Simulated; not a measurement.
## Electronic structure of ZrH2 in real space

Input

```
crystal:
  lattice:
    - [4.57469148, 0.0, 0.0]
    - [0.0, 4.57469148, 0.0]
    - [0.0, 0.0, 3.04636687]
  atoms:
    - { symbol: Zr, position: [0.0, 0.0, 0.0] }
    - { symbol: Zr, position: [0.5, 0.5, 0.5] }
    - { symbol: H, position: [0.19495512, 0.80504488, 0.5] }
    - { symbol: H, position: [0.30504488, 0.30504488, 0.0] }
    - { symbol: H, position: [0.69495512, 0.69495512, 0.0] }
    - { symbol: H, position: [0.80504488, 0.19495512, 0.5] }
basis:
  ecutwfc: 420
kpoints:
  mp_grid: { grid: [8, 8, 12] }
hamiltonian:
  xc: pbe
scf:
  occupations: { method: gaussian, width: 0.1 }
output:
  forces: true
  stress: true
  eigenvalues: true
  write_density: true
  write_potential: true
  elf: true
  volumetric_format: npy
relax:
  adjacent_minimum: "off"
  f_tol: 0.01
  max_steps: 80
  cell: { stress_tol: 0.05 }
```

Command:

```sh
dft run input.yaml --threads 1 --pin off --max-ram 2560MiB --backend cpu --events-out ev --progress --plain --runs-dir out
```

Below, planes, directions and counts refer to the conventional cell (a = 4.22 Å, b = 4.22 Å, c = 3.44 Å, α = 90.00°, β = 90.00°, γ = 90.00°).

The fields are those of the run's last geometry, not of the input's.

Space group P4₂/mnm; a structure generated by program, which may or may not match a known phase.

Method: DFT PBE, scalar-relativistic, plane waves, PAW.

In a PAW calculation such maps are meaningful between the atoms, not at the nuclei.

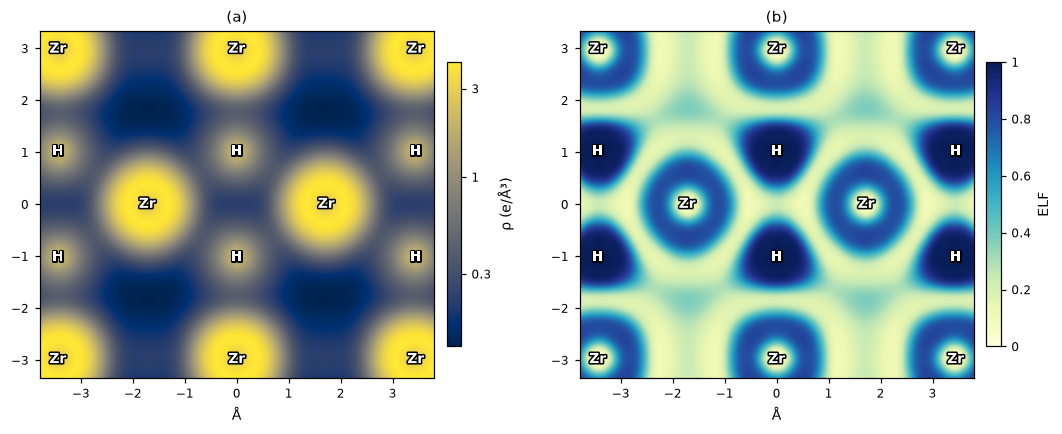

Figure 1. (a) valence pseudo-density; (b) electron localisation function on the (11̄0) plane of the conventional cell.

Question: Read the bonding off the picture.

Answer: The section cuts through Zr and H sites.
Zr–H (1.97 Å): ρ at the midpoint is about 0.67 e/Å³; the ELF climbs to about 1 towards the hydrogen.
Between the atoms the lowest density in this plane is 0.12 e/Å³.
The features right at Zr lie inside the PAW spheres, where the map follows smoothed inner orbitals and isn't to be read closely.

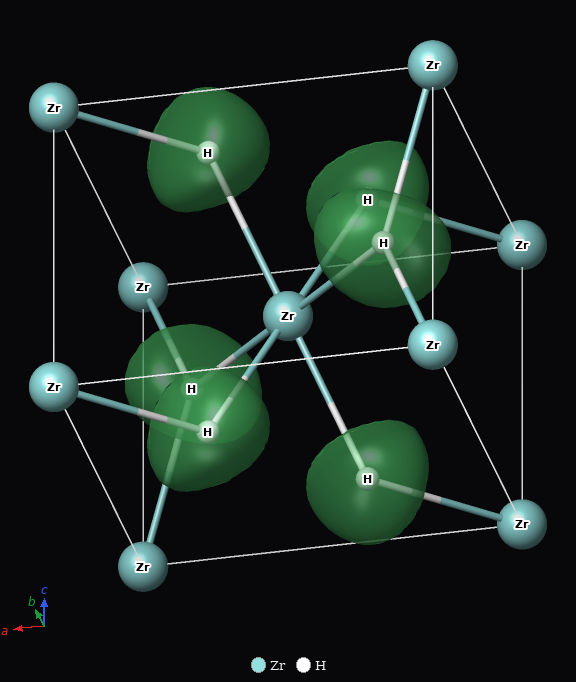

Figure 2. Isosurface of the ELF at 0.75 (green), seen at an oblique angle. Only the valence region is drawn (cores and ρ < 0.01 e/Å³ removed). Sticks mark near contacts.

Question: What do the ELF domains correspond to?

Answer: At this value the surface marks out four regions around hydrogen nuclei, counted in one cell of 6 atoms. Regions shared between cells count once.

Question: Does the calculation make it a metal, or give it a gap?

Answer: It has no gap at the Fermi level at this level of theory.

The PBE cell relaxation behind this (6 atoms in its input) needed 2.5 min on one thread of Arm Neoverse N1, with a peak memory of 0.41 GiB. The host was shared with other jobs. The program was a development build.
